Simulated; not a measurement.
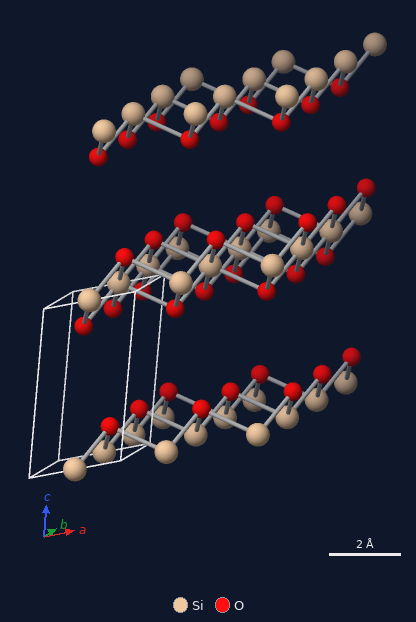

Figure 1. The input geometry (ball-and-stick view of the reduced cell, repeated 3 × 3 × 2, seen slightly off an axis). Near neighbours in the crystal (not all of them lie inside the picture): Si has 6 O at 1.80 Å; O has 3 Si at 1.80 Å.

**SiO₂: band-structure calculation**

The run: band-structure calculation of SiO₂ (C2/m, 3 atoms in the cell). Method and program: DFT PBE+D3(BJ), scalar-relativistic, plane waves, PAW, no spin polarisation.

The structure was made by a generator, so it may or may not be a known phase.

**Output**
```
scf.n_extra_bands = 7 over 8 filled bands (N_el = 16.0): the run solves 15 bands
Engine: dft, x86_64-unknown-linux-gnu
Pseudopotentials: kind: paw
Pseudopotential: Si, paw, valence charge 4, recommended cutoff 420 eV (normal), Si.paw
Pseudopotential: O, paw, valence charge 6, recommended cutoff 420 eV (normal), O.paw
Functional definition: PBE
  parameter kappa = 0.804
  parameter beta = 0.06672455060314922
  exchange = pbe_x(kappa = kappa, mu = beta*pi^2/3)
  correlation = pbe_c(beta = beta)
Crystal: 3 atoms, lattice volume = 28.615 Å³
Basis set: ecut = 420 eV, 561 PW (Γ), exchange–correlation on 36×36×72 points (8 copies of the dense FFT grid, shifted against one another)
Bands: 15, of which v1, the nominal top of the filled ones, is band 8 counted from 1 (7 counted from 0)
Symmetry: 4 space group operations
Space group: C2/m (ITA 12), of the structure as read, at distance tolerance 3.1e-5 Å
k-points: 172 of 600
Non-local potential: Si, projectors of the file, l = 0: 2, l = 1: 2, l = 2: 2
Non-local potential: O, projectors of the file, l = 0: 2, l = 1: 2, l = 2: 1
PAW form: soft (Blöchl's): semilocal exchange-correlation on the pseudo side does not see the compensation charge
PAW one-centre angular grid: Si, 110 points (default); XC on 64 Gauss nodes
PAW one-centre angular grid: O, 110 points (default); XC on 64 Gauss nodes
Initial density: superposition of atomic densities (neutral atoms: chi_scale 0, normalization atom), corrected by the library's trained network
Initial wavefunctions: pseudopotential atomic-orbital guess
Functional: x = pbe(κ = 0.804, μ = 0.2195149727645171), c = pbe(β = 0.06672455060314922)
SCF iter   1: F=—  HF=-1773.676457 eV  |F-HF|=—  |Δ(HF+E_count)|=         —  Δρ=2.62e-3  dr2=1.98e-3  ethr=1.77e-3  ⟨swp⟩=6.6  Hψ=18050  notcnv=0
preconditioner: auto → none  [insulator: Δε(μ)=6.164 eV  Ē_g=20.555 eV  σ=0.020 eV  W_gap=1.00  n_scr=2 (ndim 8)  ℏωp=27.8 eV  f_vac=0.075  D(μ)=0.00/eV (n_scr^D=0)  ε∞_Penn≈2.8]
SCF iter   2: F=—  HF=-1773.676633 eV  |F-HF|=—  |Δ(HF+E_count)|=   1.76e-4  Δρ=1.15e-3  dr2=1.47e-4  ethr=1.24e-5  ⟨swp⟩=2.1  Hψ=6188  notcnv=0  defer=252
SCF iter   3: F=—  HF=-1773.676762 eV  |F-HF|=—  |Δ(HF+E_count)|=   1.29e-4  Δρ=5.75e-4  dr2=2.84e-5  ethr=9.17e-7  ⟨swp⟩=2.5  Hψ=3536  notcnv=0  defer=252
SCF iter   4: F=—  HF=-1773.676854 eV  |F-HF|=—  |Δ(HF+E_count)|=   9.13e-5  Δρ=2.01e-4  dr2=8.07e-6  ethr=1.77e-7  ⟨swp⟩=2.0  Hψ=3400  notcnv=0  defer=252
SCF iter   5: F=—  HF=-1773.676853 eV  |F-HF|=—  |Δ(HF+E_count)|=   6.83e-7  Δρ=2.94e-5  dr2=1.01e-7  ethr=5.05e-8  ⟨swp⟩=2.5  Hψ=3478  notcnv=0  defer=252
SCF iter   6: F=-1773.676853 eV  HF=-1773.676853 eV  |F-HF|=3.64e-9  |Δ(HF+E_count)|=   9.86e-8  Δρ=4.08e-6  dr2=6.61e-9  ethr=6.25e-10  ⟨swp⟩=13.9  Hψ=18872  notcnv=0
SCF 1 converged in 6 iterations: F = -1773.676853 eV  dr2 = 6.61e-9
  greatest PAW one-centre occupation: 0.866 electrons in one spin orbital (limit 2), on the O atom at site 2 (counted from 0), in its partial waves of l = 0
```

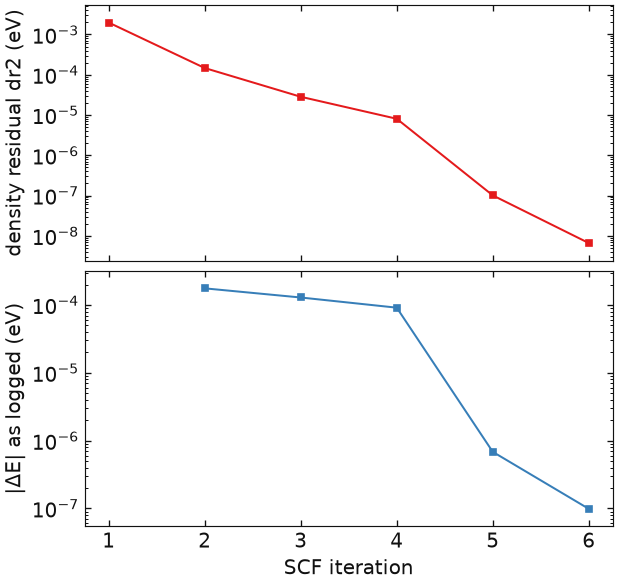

Figure 2. Convergence of the self-consistent field: density residual dr2 and size of the energy change against the SCF iteration. The residual falls at every step.

```
NSCF: frozen V_eff on 130 k-points
NSCF: frozen V_eff on 544 k-points
SCF converged after 6 iterations
Free energy (F): -1773.676853 eV
Harris-Foulkes:  -1773.676853 eV  (|F-HF|=3.64e-9)
Internal energy: -1773.676853 eV  (E = F + TS)
E sigma→0 (E₀):  -1773.676853 eV
Fermi energy:    9.227603 eV
--- Per-component energies (eV) ---
  E_band       = -18.957993
  E_kinetic    = 405.038385
  E_local      = -849.433710  (includes V_loc(G=0)·N_el)
  E_nonlocal   = 117.985888
  E_hartree    = 311.198439
  E_xc         = -206.026189
  E_vxc        = -239.743701  (∫ρ·V_xc dr)
  E_paw        = -829.916979  (= ΣΔE_a)
  E_vpaw       = -75.206422  (= ΣTr[D̂ρ^β])
  E_aug_tail   = 0.005056  (compensation charges beyond the density's cutoff)
  E_ewald      = -721.964571
  E_disp       = -0.563172  (pairwise vdW)
  E_smearing   = -0.000000  (= −TS)
  E_closure    = 0.000000  (closes the sum)
  Σ components = -1773.676853   (vs F -1773.676853, Δ=0.00e0)
--- Forces (eV/Å), atoms counted from 1 ---
  atom   1  Si     0.00000000     0.00000000     0.00000000
  atom   2  O      0.00141159    -0.00000000     0.00037956
  atom   3  O     -0.00141159     0.00000000    -0.00037956
  max |Σ_I F_I| component: 2.17e-19 eV/Å
--- Stress (GPa, compression-positive) ---
       -0.011963       0.000000       0.029738
        0.000000       0.016778       0.000000
        0.029735       0.000000       0.005084
  P = ⅓ Tr σ = 0.0033 GPa (0.033 kbar)
--- Band table (eV; the first three rows and the last of 172) ---
  k-point 0: bands = ["-15.3364", "-11.4440", "0.7231", "3.8153", "3.8166", "4.9196", "4.9212", "5.9048", "12.3075", "14.2960", "19.3060", "19.3111", "20.0017", "22.5566", "22.5569"]
  k-point 1: bands = ["-15.3186", "-11.4897", "0.9316", "3.8215", "3.8226", "4.9104", "4.9116", "5.5943", "12.5406", "14.3233", "19.3267", "19.3319", "19.7719", "22.5832", "22.5835"]
  k-point 2: bands = ["-15.2819", "-11.5809", "1.4296", "3.8347", "3.8353", "4.8929", "4.8937", "4.9211", "13.0071", "14.3750", "19.2918", "19.3695", "19.3751", "22.6353", "22.6372"]
  k-point 171: bands = ["-12.4620", "-11.4306", "-2.1463", "-0.2582", "2.0885", "3.9922", "4.4308", "4.6183", "14.0619", "16.6725", "19.4042", "20.7925", "21.5671", "21.5859", "21.9181"]
--- Löwdin populations: 3 sites ---
  site symbol       q [e]
     0     Si      2.3773
     1      O      6.6985
     2      O      6.6985
  spilling = 0.014109 (of n_electrons = 16.000000)
--- Bader charges: 3 sites ---
  site symbol  charge [e]  shift [e]
     0     Si      3.2396     0.0117
     1      O     -1.6198     0.0059
     2      O     -1.6198     0.0059
  estimated error of the sums over rays = 3.8e-4 e
```

**File bader_charges.tsv**
```
# site	symbol	x_ang	y_ang	z_ang	partial_charge_e	electrons	volume_ang3	relative_density_drop	shared_charge_e	partial_wave_shift_e
# quadrature_error_electrons = 3.8e-4
0	Si	2.3275	0.0000	0.0104	3.23955	10.76045	2.71	-	3.23955	0.01172
1	O	0.7716	0.0000	0.9183	-1.61979	9.61979	12.95	-	-1.61979	0.00586
2	O	2.3028	0.0000	3.6706	-1.61977	9.61977	12.95	-	-1.61977	0.00586
```

**File populations.tsv**
```
# site	symbol	l	j	q
# orbitals = lowdin
# n_electrons = 16.000000
# spilling = 0.014109
0	Si	0_3S	-	0.749153
0	Si	1_3P	-	1.628171
1	O	0_2S	-	1.666387
1	O	1_2P	-	5.032081
2	O	0_2S	-	1.666387
2	O	1_2P	-	5.032081
```

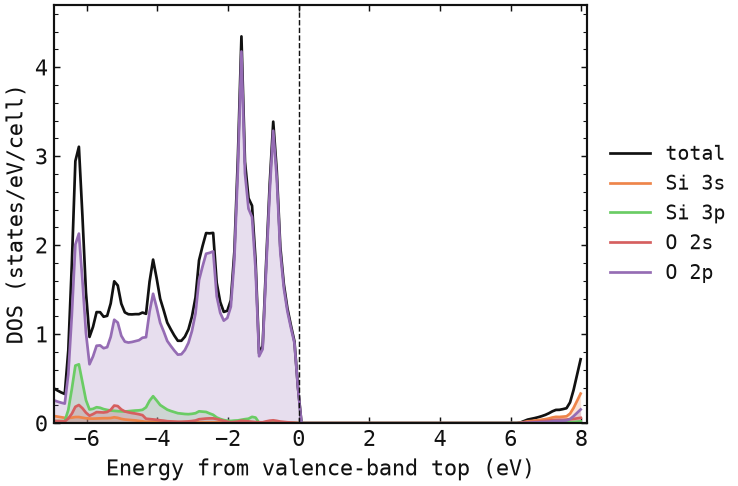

Figure 3. Density of states (projected on Löwdin-orthogonalised atomic shells), with energies from the valence-band top. There is a gap of 6.16 eV on the k-point mesh.

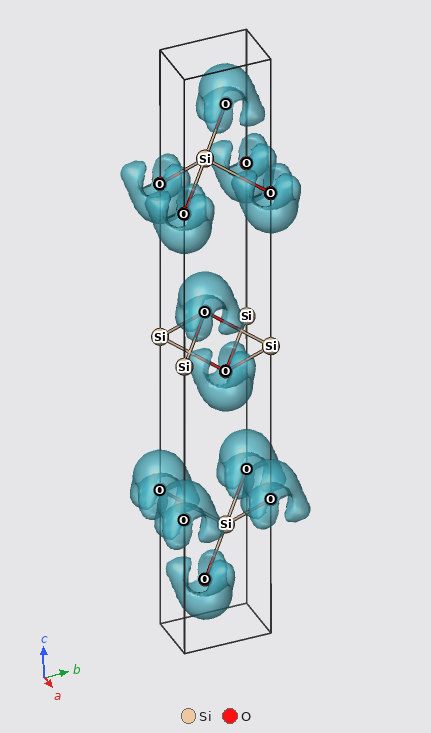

Figure 4. Isosurface of the ELF at 0.8 (cyan), seen slightly off an axis. Only the valence region is drawn (cores and ρ < 0.01 e/Å³ removed). Sticks mark near contacts. The outline is the cell set on symmetry axes. Profiles from the grid: Si–O (1.80 Å): the ELF peaks at about 0.85 between the atoms (a polar covalent bond). In a PAW calculation such maps are meaningful between the atoms, not at the nuclei.

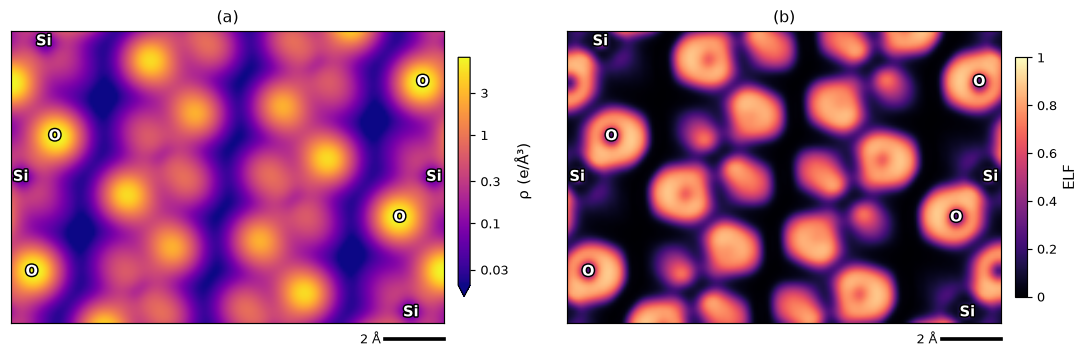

Figure 5. (a) valence charge density (pseudo); (b) electron localisation function on the (111) plane of the conventional cell. Atoms in the plane: Si and O. Away from the nuclei the density in this plane falls to 0.01 e/Å³ at its lowest.

The run was set up as follows.

**Input file**
```yaml
crystal:
  lattice:
    - [2.3274566937, -1.3435973728, 0.0103744939]
    - [2.3274566937, 1.3435973728, 0.0103744939]
    - [-1.5805063744, 0.0, 4.5681972717]
  atoms:
    - { symbol: Si, position: [0.5, 0.5, 0.0] }
    - { symbol: O, position: [0.2336580744, 0.2336580744, 0.1999666382] }
    - { symbol: O, position: [0.7663419256, 0.7663419256, 0.8000333618] }
basis:
  ecutwfc: 420
kpoints:
  mp_grid: { grid: [10, 10, 6] }
  band_path:
    path:
      - [[0.0, 0.0, 0.0], [-0.3429992, 0.3429992, 0.0]]
      - [[-0.6570008, -0.3429992, 0.0], [-0.5, -0.5, 0.0], [0.0, 0.0, 0.0], [-0.5, -0.5, 0.5], [-0.68590515, -0.31409485, 0.5]]
      - [[-0.31409485, 0.31409485, 0.5], [0.0, 0.0, 0.5], [0.0, 0.0, 0.0]]
      - [[-0.5, 0.0, 0.5], [0.0, 0.0, 0.0], [-0.5, 0.0, 0.0]]
    npoints: 14
hamiltonian:
  xc: pbe
  dispersion: d3bj
scf:
  occupations: { method: gaussian, width: 0.02 }
  n_extra_bands: 7
output:
  forces: true
  stress: true
  eigenvalues: true
  populations: true
  dos: { projected: true, de: 0.02, nscf_kmesh: { grid: [15, 15, 9] } }
  bader: true
  write_density: true
  write_potential: true
  elf: true
  volumetric_format: npy
```

Launch command:
```bash
dft run input.yaml --threads 1 --pin off --max-ram 2560MiB --backend cpu --events-out ev --progress --plain --runs-dir out
```

**Results in brief**

| quantity | value |
| --- | --- |
| outcome | converged |
| space group (tolerance 0.01 Å) | C2/m (12) |
| electrons treated | 16 |
| free energy | −1773.6769 eV |
| Fermi energy | 9.228 eV |
| gap on the k-point mesh | 6.16 eV |
| gap on the band path | 6.16 eV |
| pressure | 0.00 GPa |
| largest force (length of the vector) | 0.001 eV/Å |
| hardware | 1 thread of Intel Xeon (Granite Rapids), 128 GiB of memory available, shared host |
| wall time | 23 s |
| peak memory | 0.4 GiB |
